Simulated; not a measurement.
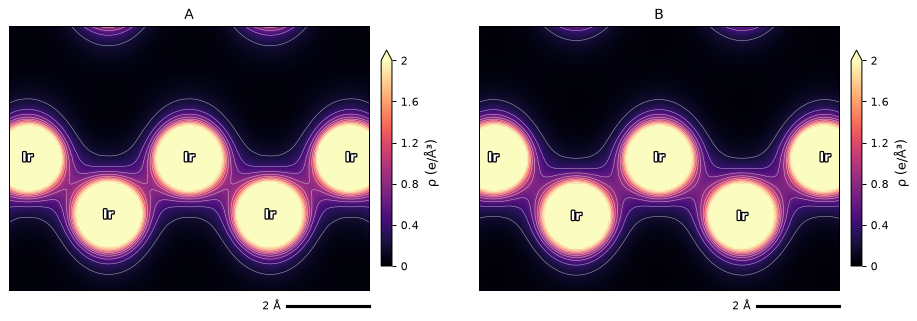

Ir. The valence electron density of two cells that differ in size, on the (11̄0) plane of each (indices in the axes of the calculation cell), at one length scale and on one colour scale; one has 21.6 and the other 23.3 Å³ an atom.

All numbers below come from DFT, PBE, plane waves (420 eV) with PAW, scalar-relativistic.

The larger cell:

```xyz
2
Lattice="0.0000 2.8574 2.8574 2.8574 0.0000 2.8574 2.8574 2.8574 0.0000" Properties=species:S:1:pos:R:3 pbc="T T T"
Ir    0.7144    0.7144    0.7144
Ir    5.0005    5.0005    5.0005
```

The smaller cell: a = 3.939 Å, b = 3.939 Å, c = 3.939 Å, α = 60.00°, β = 60.00°, γ = 60.00°.

Question: Which is the denser cell? Describe the effect of the change.

Answer: Panel A is the smaller cell, by 7 % in volume. From the larger cell to the smaller, Ir–Ir goes from 2.47 to 2.41 Å, and the density at its midpoint from 0.72 to 0.81 e/Å³.

Cost: of two timed runs behind this (inputs of 2 atoms), the shorter needed 6.2 s of wall time and the longer 10 s, on one thread of Intel Xeon Platinum 8259CL (Skylake/Cascade Lake). Of these: PBE equation of state, 6.2 s. The hosts were shared, so the times are rough. The program was a development build.
